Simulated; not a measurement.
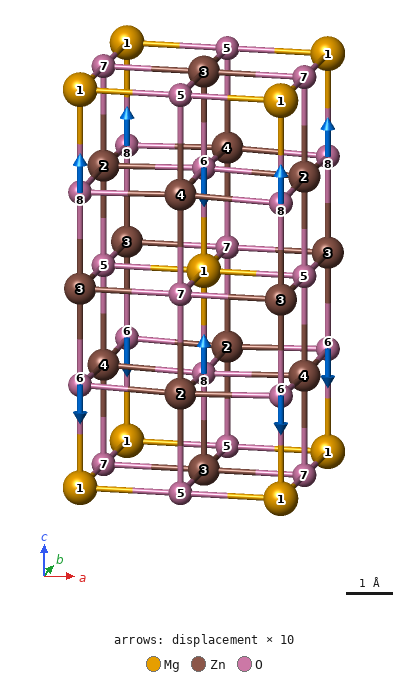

A relaxation of a crystal of MgZn3O4 (built on the YSc3N4-139 type type). The starting structure is drawn; blue arrows show the displacements (the part carried along by the change of the cell is left out), 10 times their true length.

A ball-and-stick model of the conventional cell (2 times the calculation's cell), seen slightly off an axis. Lengths and directions refer to the drawn axes.

Method: DFT, PBEsol, plane waves, PAW. (plane-wave cutoff 420 eV; k-point mesh 6 × 6 × 6; occupations fermi dirac; smearing width 0.03 eV; no spin polarisation; cell and atoms relaxed; force threshold 0.01 eV/Å; at most 120 steps)

> What did the optimiser do to the structure, and how much energy did it gain?

The energy falls by 200 meV per atom in 6 accepted moves (8 points after the start). The largest force component goes from 0.27 to 0.00058 eV/Å. The pressure goes from −23.28 to −0.01 GPa. At 2 points the geometry stayed and the basis and grid were re-selected for the new cell (energy shift of 4.3 meV per atom at most each time). The largest moves relative to the cell, 0.090 Å, are those of O6 and O8. O6 goes along −c. Zn and Mg stay in place. Cell: a = b 4.571 → 4.252 Å (−7.0 %), c 9.077 → 8.512 Å (−6.2 %). Volume −18.8 %. Some distances before and after: Mg1–O6 2.343 → 2.106 Å, Zn2–O6 2.286 → 2.126 Å, Mg1–O5 2.285 → 2.126 Å, Zn2–O5 2.269 → 2.128 Å. Bond angles that change, for instance: O6–Zn4–O6 176.3° → 178.8°, Zn2–O6–Zn2 176.3° → 178.8°, O5–Zn4–O6 88.2° → 90.6°. The space group stays I4/mmm (No. 139). The run took 16 s on 4 threads of Arm Neoverse V2, with other jobs on the host, peak memory 0.49 GiB.
